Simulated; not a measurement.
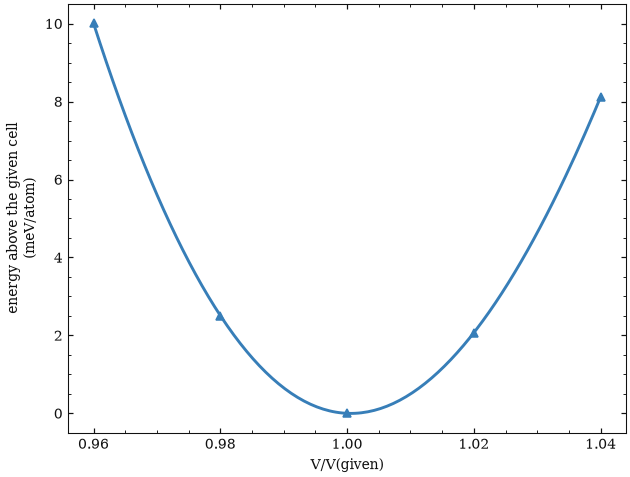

The plot gives the computed energy above the given cell against V/V(given) for LaTe₂, space group P4/nmm (No. 129) (cell built by us, not taken from a database).

The given structure:
```xyz
6
Lattice="4.4840 0.0000 0.0000 0.0000 4.4840 0.0000 0.0000 0.0000 9.0609" Properties=species:S:1:pos:R:3 pbc="T T T"
La    2.2420    0.0000    2.4805
La    0.0000    2.2420    6.5803
Te    2.2420    0.0000    5.7560
Te    0.0000    2.2420    3.3049
Te    0.0000    0.0000    0.0000
Te    2.2420    2.2420    0.0000
```

Calculation: plane-wave density functional theory, PAW datasets, Gaussian smearing 0.05 eV: equation of state, the given zero-pressure cell scaled in volume with shape and atoms relaxed (as far as symmetry leaves them free). Level: revPBE with D3(BJ), no spin polarisation. The state reached is without moments.

exact exchange fraction 0; fraction rule fixed; exchange screening 0 1/Å; wave cutoff 420 eV; k mesh 6×6×4.

V(given) is 30.36 Å³/atom.

From this curve and the settings, what does the calculation give for the pressure at the same points?

The pressure falls from 2.68 GPa at V/V(given) 0.96 to −2.10 GPa at 1.04, and changes sign near 1.00.

```csv
V/V(given),pressure (GPa)
0.96,2.68
0.98,1.30
1.00,0.03
1.02,-1.11
1.04,-2.10
```

Keep in mind: no spin-orbit coupling, which matters for these elements.

Cost: 5 of the runs behind this (inputs of 6 atoms) took 8 to 15 s of wall time each (median 15 s), on 8 threads of Arm Neoverse V1. Launch command: `dft run input.yaml --threads 8 --pin off --max-ram 12288MiB --backend cpu --events-out ev --progress --plain --runs-dir out`. The hosts were shared with other jobs. The program was a development build.
